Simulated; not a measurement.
```cif
data_structure
_symmetry_space_group_name_H-M 'P 1'
_symmetry_Int_Tables_number 1
_cell_length_a 3.1567
_cell_length_b 3.1567
_cell_length_c 3.6364
_cell_angle_alpha 90.000
_cell_angle_beta 90.000
_cell_angle_gamma 120.000
_cell_volume 31.38
loop_
_atom_site_label
_atom_site_type_symbol
_atom_site_fract_x
_atom_site_fract_y
_atom_site_fract_z
_atom_site_occupancy
Mo1 Mo 0.66667 0.33333 0.50000 1
Se1 Se 0.33333 0.66667 0.00000 1
```

Space group P-6m2 (the run itself found P3m1); a generated structure, not necessarily the stable one.

Level of theory: Kohn-Sham DFT of a periodic cell, PBEsol with D4, built-in PAW.

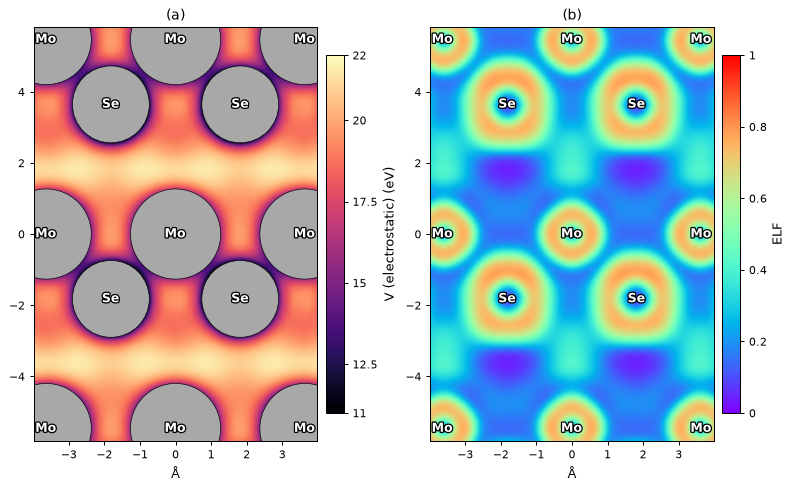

MoSe. (a) electrostatic potential (local pseudopotential plus Hartree) felt by an electron; (b) electron localisation function on the (110) plane of the conventional cell. Grey discs cover the atomic cores in the potential map.

In a PAW calculation such maps are meaningful between the atoms, not at the nuclei.

Question: Describe what can be read from this map.

Answer: The section cuts through Mo and Se sites. Mo–Se (2.57 Å): the ELF is about 0.40 at the midpoint. The features right at Mo lie inside the PAW spheres, where the map follows smoothed inner orbitals and isn't to be read closely. Outside the cores the potential energy rises away from the atoms and is highest about 2.0 Å from the nearest atoms; its zero is arbitrary.

Question: Metal or insulator at this level of theory?

Answer: It has no gap at the Fermi level in this calculation; for some compounds with open d or f shells that is a failure of the functional, or of the magnetic order tried, and not a property.

Time and hardware: the PBEsol+D4 cell relaxation behind this (2 atoms in its input) took 1.9 min on 2 threads of Intel Xeon at 2.5 GHz (Skylake/Cascade Lake), with a peak memory of 0.43 GiB. Command: `dft run input.yaml --threads 2 --pin off --max-ram 5632MiB --backend cpu --events-out ev --progress --plain --runs-dir out`. The host was shared with other jobs. The program was a development build.
